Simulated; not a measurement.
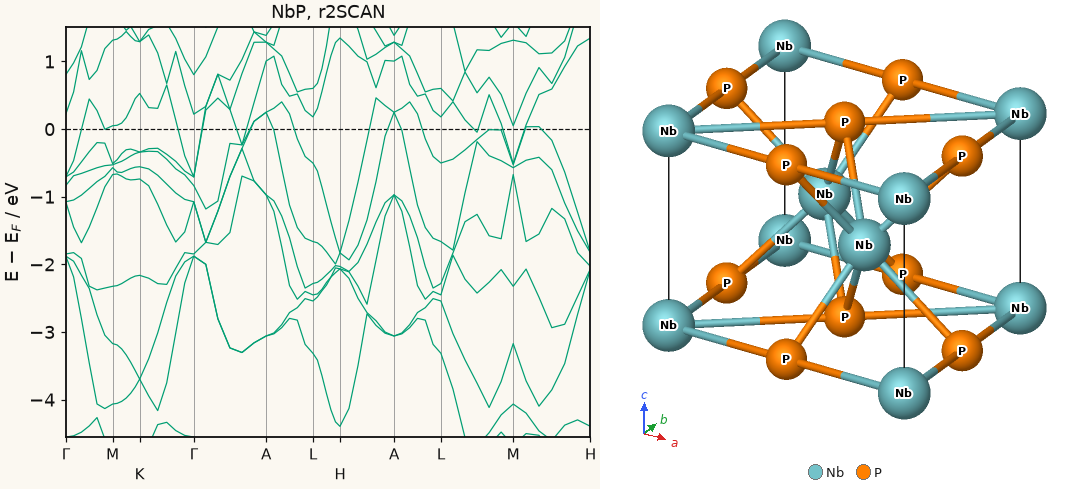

Write a caption that states what the plot shows.

Band structure of NbP, space group P6/mmm (No. 191), 6 atoms in the cell, beside the structure. Method: DFT with r2SCAN, PAW plane waves, no spin polarisation, 5×5×8 k mesh, 500 eV cutoff. Energies are counted from the Fermi level. The path runs straight from each named point to the next. The path has few k points, so lines between them are rough.

A metal: bands cross the Fermi level along this path. At Γ the nearest levels lie 0.71 eV below and 0.22 eV above the Fermi level.

The structure was built from a prototype or by substitution, so it need not be a known phase. The cell is at 31 GPa in this functional.

The run behind this (6 atoms in its input) took 54 s (wall time) on one thread (processor not recorded). The program was a development build.
